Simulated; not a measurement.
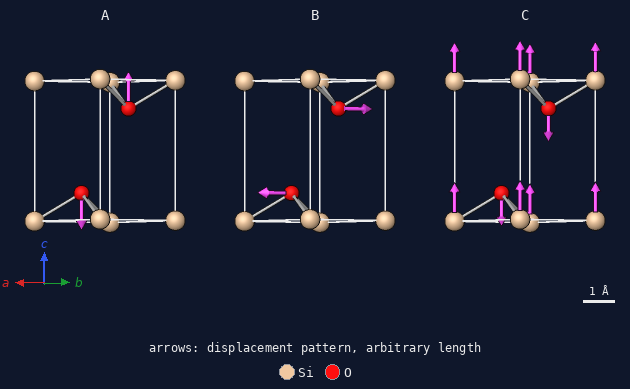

Three optical modes of solid SiO$_{2}$ (a generated structure) at the zone centre, in no order (one member of each degenerate set). The pink arrows are the displacements of the atoms (eigenvector over the root of the mass), of arbitrary overall length and sign. The picture is a ball-and-stick view of the cell of the calculation, seen from a free direction.

Computed with DFT PBE+D3(BJ), scalar-relativistic, plane waves, PAW. Set-up: plane-wave cutoff 420 eV; k-point mesh 12 × 12 × 6; occupations fixed; no spin polarisation.

Frequencies are those without the non-analytic (LO–TO) term.

Rank the modes by frequency, softest first.

B (539 cm⁻¹), A (693 cm⁻¹), C (838 cm⁻¹). B, E_g: The Si atoms stay at rest; all motion is along a; atoms of one kind move against one another, with no net shift of their sublattice. A, A₁g: The Si atoms stay at rest; all motion is along c; atoms of one kind move against one another, with no net shift of their sublattice. C, A₂u: The Si sublattice moves against the O sublattice, along c; the kinetic energy is shared as Si 53 %, O 47 %.

Timing: the PBE+D3(BJ) phonon run behind this took 2.3 min of wall time on one thread of Intel Xeon 6975P-C (Granite Rapids), with a peak memory of 0.83 GiB. Command: `dft run input.yaml --threads 1 --pin off --max-ram 2560MiB --backend cpu --events-out ev --progress --plain --runs-dir out`. The host was shared, so the time is rough. The program was a development build.
